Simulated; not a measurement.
Single-point calculation, with input and output: MoSi₂

- system: MoSi₂ (I4/mmm, 3 atoms in the cell)
- method: DFT, PBE, PAW with the program's default frozen-core files, scalar-relativistic, no spin polarisation

Its volume is 0.70 times that of the source entry. It belongs to a series of runs on one base structure; here: volume scaled by 0.7, to set the pressure. Figures and captions count atoms from 1; the log counts them from 0 in places.

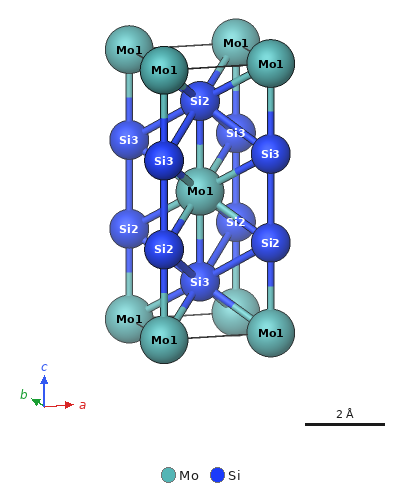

Figure 1. The structure (ball-and-stick view of the cell 2 times as large as that of the calculation, set on its symmetry axes, seen slightly off an axis; atoms are numbered from 1 in the order of the input). An atom can appear more than once, as a periodic image.

**Input**
```yaml
crystal:
  lattice:
    - [-1.4279975698, 1.4279975698, 3.4954377241]
    - [1.4279975698, -1.4279975698, 3.4954377241]
    - [1.4279975698, 1.4279975698, -3.4954377241]
  atoms:
    - { symbol: Mo, position: [0.0, 0.0, 0.0] }
    - { symbol: Si, position: [0.3350797548, 0.3350797548, 0.0] }
    - { symbol: Si, position: [-0.3350797548, -0.3350797548, 0.0] }
kpoints:
  mp_grid: { grid: [16, 16, 16] }
scf:
  occupations: { method: fermi_dirac, width: 0.08 }
hamiltonian:
  xc: pbe
  pseudopotentials: { kind: paw }
output:
  forces: true
  stress: true
  eigenvalues: true
  write_density: true
  write_potential: true
  elf: true
  volumetric_format: npy
```

Run on 2 threads of AMD EPYC (Zen 3), 32 GiB of memory available, shared host.

Command:
```bash
dft run input.yaml --threads 2 --pin off --max-ram 5120MiB --backend cpu --events-out ev --progress --plain --runs-dir out
```

**Output**
```
Engine: dft, x86_64-unknown-linux-gnu
Pseudopotentials: kind: paw
Pseudopotential: Mo, paw, valence charge 14, recommended cutoff 420 eV (normal), Mo.paw
Pseudopotential: Si, paw, valence charge 4, recommended cutoff 420 eV (normal), Si.paw
Functional definition: PBE
  parameter kappa = 0.804
  parameter beta = 0.06672455060314922
  exchange = pbe_x(kappa = kappa, mu = beta*pi^2/3)
  correlation = pbe_c(beta = beta)
Crystal: 3 atoms, lattice volume = 28.511 Å³
Basis set: ecut = 420 eV, 575 PW (Γ), exchange–correlation on 54×54×54 points (8 copies of the dense FFT grid, shifted against one another)
Bands: 15, of which v1, the nominal top of the filled ones, is band 11 counted from 1 (10 counted from 0)
Symmetry: 16 space group operations
Space group: I4/mmm (ITA 139), of the structure as read, at distance tolerance 3.1e-5 Å
k-points: 349 of 4096
Non-local potential: Mo, projectors of the file, l = 0: 3, l = 1: 2, l = 2: 2, l = 3: 1
Non-local potential: Si, projectors of the file, l = 0: 2, l = 1: 2, l = 2: 2
PAW form: soft (Blöchl's): semilocal exchange-correlation on the pseudo side does not see the compensation charge
PAW one-centre angular grid: Mo, 590 points (default); XC on 64 Gauss nodes
PAW one-centre angular grid: Si, 110 points (default); XC on 64 Gauss nodes
Initial density: superposition of atomic densities (neutral atoms: chi_scale 0, normalization atom), corrected by the library's trained network
Initial wavefunctions: pseudopotential atomic-orbital guess
Functional: x = pbe(κ = 0.804, μ = 0.2195149727645171), c = pbe(β = 0.06672455060314922)
SCF iter   1: F=—  HF=-6224.692895 eV  |F-HF|=—  |Δ(HF+E_count)|=         —  Δρ=1.03e-2  dr2=2.43e-2  ethr=1.77e-3  ⟨swp⟩=5.3  Hψ=30553  notcnv=0
preconditioner: auto → Kerker (q_TF=auto, 2.613 Å⁻¹)  [metal: Δε(μ)=0.021 eV  Ē_g=10.190 eV  σ=0.080 eV  W_gap=0.07  n_scr=10 (ndim 8)  ℏωp=26.0 eV  f_vac=0.000  D(μ)=0.22/eV (n_scr^D=0)]
SCF iter   2: F=—  HF=-6224.686597 eV  |F-HF|=—  |Δ(HF+E_count)|=   6.30e-3  Δρ=5.95e-3  dr2=8.02e-3  ethr=1.10e-4  ⟨swp⟩=1.0  Hψ=8027  notcnv=0
SCF iter   3: F=—  HF=-6224.684102 eV  |F-HF|=—  |Δ(HF+E_count)|=   2.49e-3  Δρ=4.76e-4  dr2=6.20e-5  ethr=3.64e-5  ⟨swp⟩=2.6  Hψ=7718  notcnv=0
SCF iter   4: F=—  HF=-6224.684090 eV  |F-HF|=—  |Δ(HF+E_count)|=   1.13e-5  Δρ=1.25e-4  dr2=2.67e-6  ethr=2.82e-7  ⟨swp⟩=2.7  Hψ=9072  notcnv=0
iter 5 did not close the SCF: its close was put off for the readings that it lacked (scf_convergence_deferred on its scf_iter line)
SCF iter   5: F=-6224.684090 eV  HF=-6224.684090 eV  |F-HF|=4.17e-9  |Δ(HF+E_count)|=   3.50e-7  Δρ=1.34e-5  dr2=2.94e-8  ethr=1.21e-8  ⟨swp⟩=2.6  Hψ=7678  notcnv=0
SCF iter   6: F=-6224.684090 eV  HF=-6224.684090 eV  |F-HF|=9.90e-10  |Δ(HF+E_count)|=   3.10e-9  Δρ=2.77e-6  dr2=1.78e-9  ethr=1.33e-10  ⟨swp⟩=5.3  Hψ=29361  notcnv=0
the search or the solves at the SCF's close seem to have found levels that the self-consistency loop had missed (the run counts 1). By its estimate they hold under 1e-12 electrons; where the run keeps them, the occupations were computed again with them
SCF 1 converged in 6 iterations: F = -6224.684090 eV  dr2 = 1.78e-9
  greatest PAW one-centre occupation: 0.999 electrons in one spin orbital (limit 2), on the Mo atom at site 0 (counted from 0), in its partial waves of l = 0
```

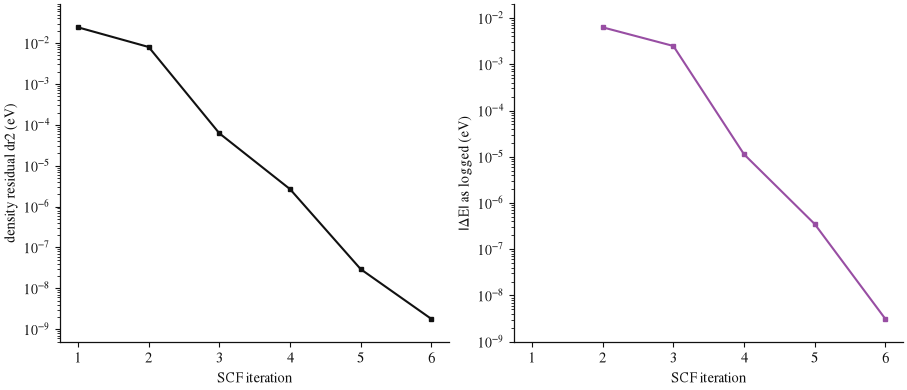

Figure 2. Convergence of the self-consistent field: density residual dr2 and size of the energy change against the SCF iteration. The residual falls at every step.

```
SCF converged after 6 iterations
Free energy (F): -6224.684090 eV
Harris-Foulkes:  -6224.684090 eV  (|F-HF|=9.90e-10)
Internal energy: -6224.679581 eV  (E = F + TS)
E sigma→0 (E₀):  -6224.681835 eV
Entropy (-TS):   -0.004509 eV (-1.503 meV/atom)
Fermi energy:    23.305808 eV
--- Per-component energies (eV) ---
  E_band       = 99.268927
  E_kinetic    = 573.516140
  E_local      = -909.908958  (includes V_loc(G=0)·N_el)
  E_nonlocal   = 202.691216
  E_hartree    = 367.231169
  E_xc         = -312.798894
  E_vxc        = -347.677402  (∫ρ·V_xc dr)
  E_paw        = -4231.047304  (= ΣΔE_a)
  E_vpaw       = -153.815553  (= ΣTr[D̂ρ^β])
  E_aug_tail   = 0.000026  (compensation charges beyond the density's cutoff)
  E_ewald      = -1914.362974
  E_smearing   = -0.004509  (= −TS)
  E_closure    = 0.000000  (closes the sum)
  Σ components = -6224.684090   (vs F -6224.684090, Δ=0.00e0)
--- Forces (eV/Å), atoms counted from 1 ---
  atom   1  Mo     0.00000000     0.00000000     0.00000000
  atom   2  Si     0.00000000    -0.00000000    -1.15294454
  atom   3  Si    -0.00000000     0.00000000     1.15294454
  max |Σ_I F_I| component: 4.44e-16 eV/Å
--- Stress (GPa, compression-positive) ---
      151.007354       0.000000       0.000000
        0.000000     151.007354      -0.000000
        0.000000       0.000000     174.131162
  P = ⅓ Tr σ = 158.7153 GPa (1587.153 kbar)
--- Band table (eV; the first three rows and the last of 349) ---
  k-point 0: bands = ["-37.0241", "-11.5420", "-11.1167", "-11.1167", "7.1884", "14.5604", "18.2754", "19.6634", "19.6634", "20.7593", "23.8323", "25.0695", "28.1588", "28.1588", "29.1957"]
  k-point 1: bands = ["-37.0174", "-11.5347", "-11.1535", "-11.1455", "7.3571", "14.7254", "18.3843", "19.0500", "19.1356", "21.4067", "23.1426", "25.7359", "28.1018", "28.2772", "28.6668"]
  k-point 2: bands = ["-36.9985", "-11.5141", "-11.2542", "-11.2268", "7.8465", "15.1803", "18.0420", "18.2495", "18.7056", "21.6397", "22.1773", "27.0921", "28.1372", "28.1470", "28.5808"]
  k-point 348: bands = ["-37.0186", "-11.6829", "-11.1245", "-11.1245", "9.9797", "11.2951", "17.4785", "20.0161", "22.4128", "22.4128", "23.1635", "23.1635", "24.1061", "29.6436", "29.7729"]
```

**File rho_z.tsv**
```
# z_ang	rho[e/angstrom^3]
# format = dft-planar-average/11
# lattice	-1.427997570	1.427997570	3.495437724
# lattice	1.427997570	-1.427997570	3.495437724
# lattice	1.427997570	1.427997570	-3.495437724
# sites	3
# site	42	0.000000000	0.000000000	0.000000000
# site	14	0.000000000	0.000000000	2.342500831
# site	14	0.000000000	0.000000000	-2.342500831
0.000000	1.103956e0
0.149514	1.095567e0
0.299029	1.070350e0
0.448543	1.028420e0
0.598057	9.707895e-1
0.747571	9.002026e-1
0.897086	8.214073e-1
1.046600	7.404703e-1
1.196114	6.635263e-1
1.345628	5.957352e-1
1.495143	5.407459e-1
1.644657	5.004192e-1
1.794171	4.747708e-1
1.943685	4.625520e-1
2.093200	4.625520e-1
2.242714	4.747708e-1
2.392228	5.004192e-1
2.541742	5.407459e-1
2.691257	5.957352e-1
2.840771	6.635263e-1
2.990285	7.404703e-1
3.139799	8.214073e-1
3.289314	9.002026e-1
3.438828	9.707895e-1
3.588342	1.028420e0
3.737856	1.070350e0
3.887371	1.095567e0
```

**File v_z.tsv**
```
# z_ang	v_es[eV]	v_tot[eV]
# format = dft-planar-average/11
# xc	pbe
# density_cutoff_ev	1680
# datasets	Mo=:simpson_from_first_knot:soft	Si=:simpson_from_first_knot:soft
# lattice	-1.427997570	1.427997570	3.495437724
# lattice	1.427997570	-1.427997570	3.495437724
# lattice	1.427997570	1.427997570	-3.495437724
# sites	3
# site	42	0.000000000	0.000000000	0.000000000
# site	14	0.000000000	0.000000000	2.342500831
# site	14	0.000000000	0.000000000	-2.342500831
0.000000	-4.626923e0	-2.066878e1
0.149514	-4.342380e0	-2.033046e1
0.299029	-3.500708e0	-1.933277e1
0.448543	-2.137972e0	-1.771802e1
0.598057	-3.138980e-1	-1.554353e1
0.747571	1.890064e0	-1.289531e1
0.897086	4.372869e0	-9.912076e0
1.046600	7.012486e0	-6.783963e0
1.196114	9.660724e0	-3.719400e0
1.345628	1.214233e1	-9.116030e-1
1.495143	1.427397e1	1.474966e0
1.644657	1.590888e1	3.315012e0
1.794171	1.698200e1	4.542867e0
1.943685	1.750442e1	5.151044e0
2.093200	1.750442e1	5.151044e0
2.242714	1.698200e1	4.542867e0
2.392228	1.590888e1	3.315012e0
2.541742	1.427397e1	1.474966e0
2.691257	1.214233e1	-9.116030e-1
2.840771	9.660724e0	-3.719400e0
2.990285	7.012486e0	-6.783963e0
3.139799	4.372869e0	-9.912076e0
3.289314	1.890064e0	-1.289531e1
3.438828	-3.138980e-1	-1.554353e1
3.588342	-2.137972e0	-1.771802e1
3.737856	-3.500708e0	-1.933277e1
3.887371	-4.342380e0	-2.033046e1
```

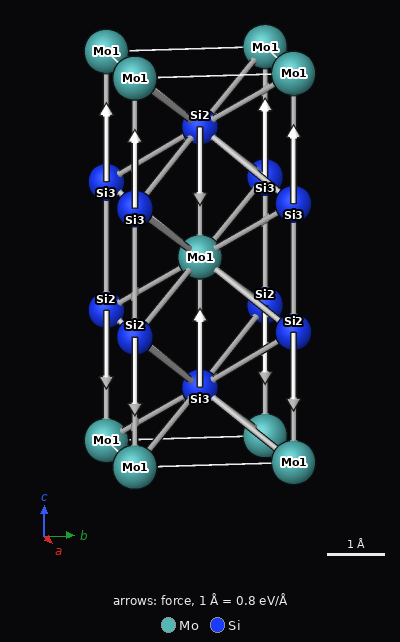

Figure 3. Forces on the atoms as white arrows (ball-and-stick view of the cell 2 times as large as that of the calculation, set on its symmetry axes, seen slightly off an axis; atoms are numbered from 1 in the order of the input). The largest act on Si2, Si3 (1.15 eV/Å). The geometry is not a stationary point of this energy.

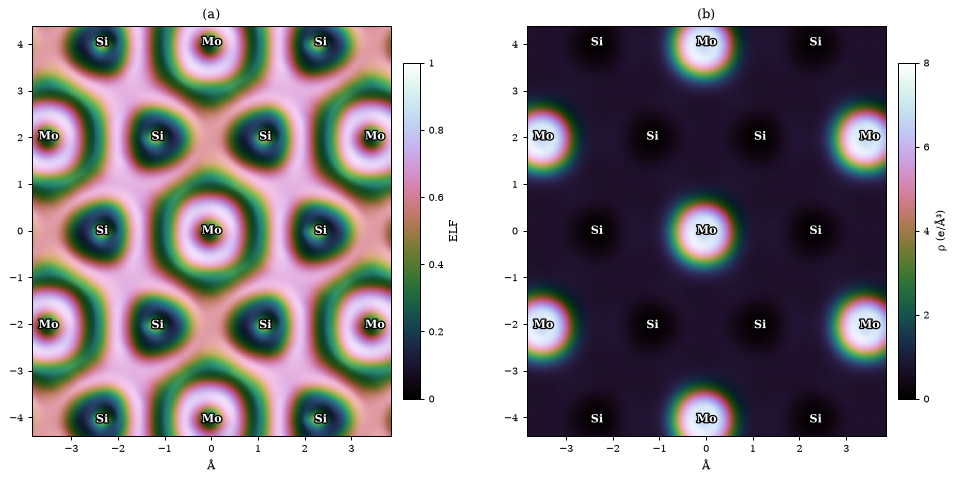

Figure 4. (a) ELF; (b) valence pseudo-density on the (110) plane of the conventional cell. The section cuts through Mo and Si sites. Si–Si (2.31 Å): ρ at the midpoint is about 0.53 e/Å³, a local maximum along the line; the ELF is about 0.60 at the midpoint. Si–Mo (2.33 Å): ρ is about 0.64 e/Å³ halfway; the ELF is about 0.40 at the midpoint. Away from the nuclei the density in this plane falls to 0.51 e/Å³ at its lowest. The strong features right at Mo lie inside the PAW spheres (semicore, d or f shells) and say nothing about bonding. The plotted fields are those of the smooth pseudo-waves, so they aren't physical inside the PAW spheres.

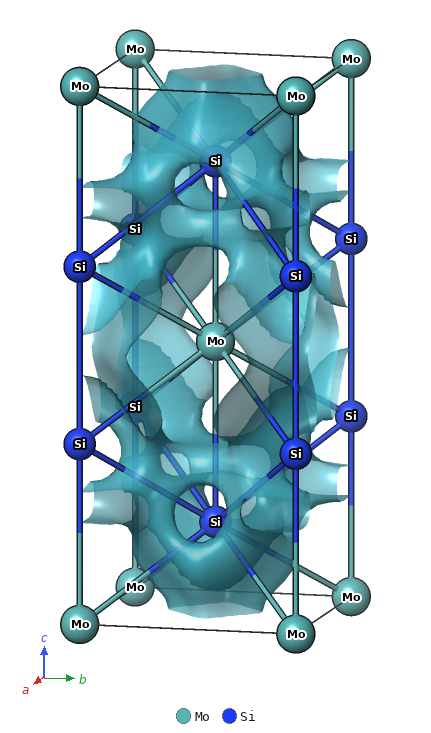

Figure 5. Isosurface of the electron localisation function at 0.55 (cyan), seen slightly off an axis. Core shells and regions of very low density are left out. Sticks mark near contacts. The outline is the cell set on symmetry axes. The ELF exceeds this value in one network that runs through the whole crystal, counted in one cell of 6 atoms.  Values along some short contacts: Si–Si (2.31 Å): the ELF is about 0.60 at the midpoint. Si–Mo (2.33 Å): the ELF is about 0.40 at the midpoint.

**Results in brief**

- outcome: converged
- space group (tolerance 0.01 Å): I4/mmm (139)
- electrons treated: 22
- free energy: −6224.6841 eV
- Fermi energy: 23.306 eV
- pressure: 158.72 GPa
- largest force (length of the vector): 1.153 eV/Å
- wall time: 13 s (CPU time 23 s)
- peak memory: 0.45 GiB

The cell is under a pressure of 159 GPa at this level, so it is not at its volume of zero pressure.
